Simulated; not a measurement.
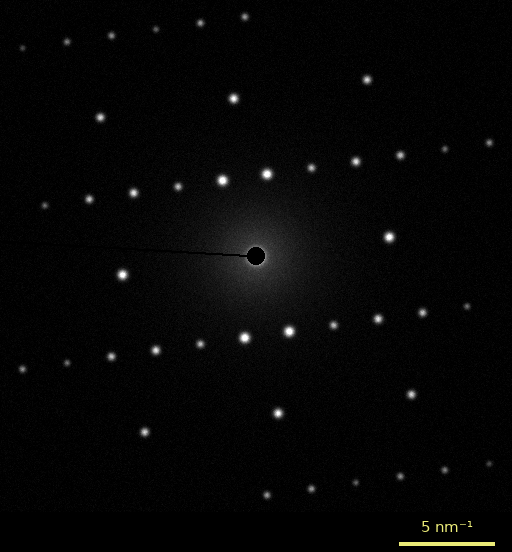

The pattern is a kinematic simulation for 200 kV electrons (no multiple scattering; isotropic B = 0.3 Å²).

It belongs to Ge, space group P6/mmm (No. 191), a = 4.878 Å, c = 2.736 Å (hexagonal axes). Structure: the geometry relaxed with the program, DFT, r2SCAN, plane waves (500 eV) with PAW, scalar-relativistic; the starting structure was generated, so it need not be a known form of this composition.

```cif
data_structure
_symmetry_space_group_name_H-M 'P6/mmm'
_symmetry_Int_Tables_number 191
_cell_length_a 4.8779
_cell_length_b 4.8779
_cell_length_c 2.7364
_cell_angle_alpha 90.000
_cell_angle_beta 90.000
_cell_angle_gamma 120.000
_cell_volume 56.39
loop_
_atom_site_label
_atom_site_type_symbol
_atom_site_symmetry_multiplicity
_atom_site_Wyckoff_symbol
_atom_site_fract_x
_atom_site_fract_y
_atom_site_fract_z
_atom_site_occupancy
Ge1 Ge 1 a 0.00000 0.00000 0.00000 1
Ge2 Ge 2 d 0.33333 0.66667 0.50000 1
```

Q: Measure the pattern against the scale bar and name the zone.

A: The spots form a centred rectangular net whose two shortest vectors correspond to d = 4.22 Å and 2.30 Å, 74.2° apart. They index as 0 1 0 (itself too weak to see) and 1 0 -1, so the zone axis is ±[101] (or an equivalent direction of <101>).

Q: Which reflections of this zone are missing, and why?

A: Reflections such as 0 1 0, 0 2 0, 2 -2 -2 are allowed by the space group alone, but for these atoms absent or too weak to see.

Time and hardware: the r2SCAN relaxation behind this (3 atoms in its input) took 99 s of wall time on one thread of Intel Xeon Platinum 8259CL (Skylake/Cascade Lake). The command was `dft run input.yaml --threads 1 --pin off --max-ram 3584MiB --backend cpu --events-out ev --progress --plain --runs-dir out`. The host was shared with other jobs. The program was a development build.
